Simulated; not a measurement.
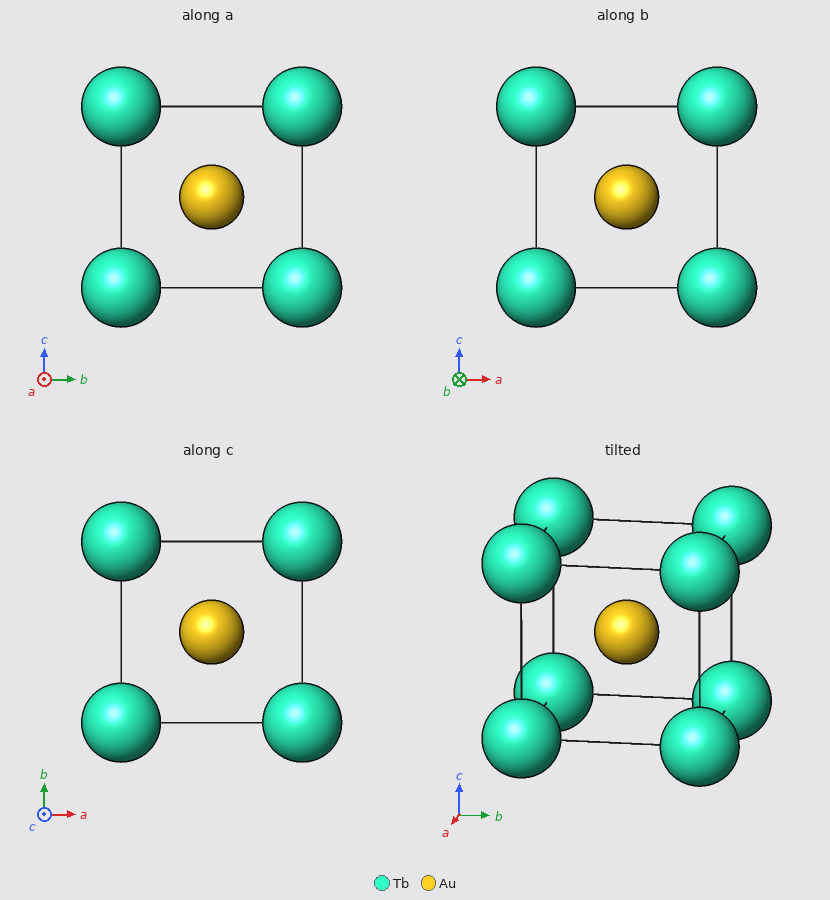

An orthographic spheres-only view of the structure, along the a axis, along the b axis, along the c axis and slightly off an axis. The frame is the conventional unit cell; atoms at its boundary are shown with their periodic copies.

Lattice parameters: a = 3.5760 Å, b = 3.5760 Å, c = 3.5760 Å, α = 90.000°, β = 90.000°, γ = 90.000°.

Question: From the views, write a CIF with its space group and independent sites.

Answer:
```cif
data_structure
_symmetry_space_group_name_H-M 'P m -3 m'
_symmetry_Int_Tables_number 221
_cell_length_a 3.5760
_cell_length_b 3.5760
_cell_length_c 3.5760
_cell_angle_alpha 90.000
_cell_angle_beta 90.000
_cell_angle_gamma 90.000
_cell_volume 45.73
loop_
_atom_site_label
_atom_site_type_symbol
_atom_site_symmetry_multiplicity
_atom_site_Wyckoff_symbol
_atom_site_fract_x
_atom_site_fract_y
_atom_site_fract_z
_atom_site_occupancy
Tb1 Tb 1 a 0.0000 0.0000 0.0000 1
Au1 Au 1 b 0.5000 0.5000 0.5000 1
```

The initial geometry was a structure type known for this compound. Earlier steps of the study, as a rule a relaxation of our own, may have changed the cell and positions, so they can lie some per cent off the listed ones. It was run through an electronic-structure code as a DFT input.

Run time: the PBE+U single point behind this (4 atoms in its input) took 2 min of wall time on 4 threads of Arm Neoverse V2, with a peak memory of 3 GiB. The command was `dft run input.yaml --threads 4 --pin off --max-ram 9216MiB --backend cpu --events-out ev --progress --plain --runs-dir out`. The host was shared, so the time is rough. The program was a development build.
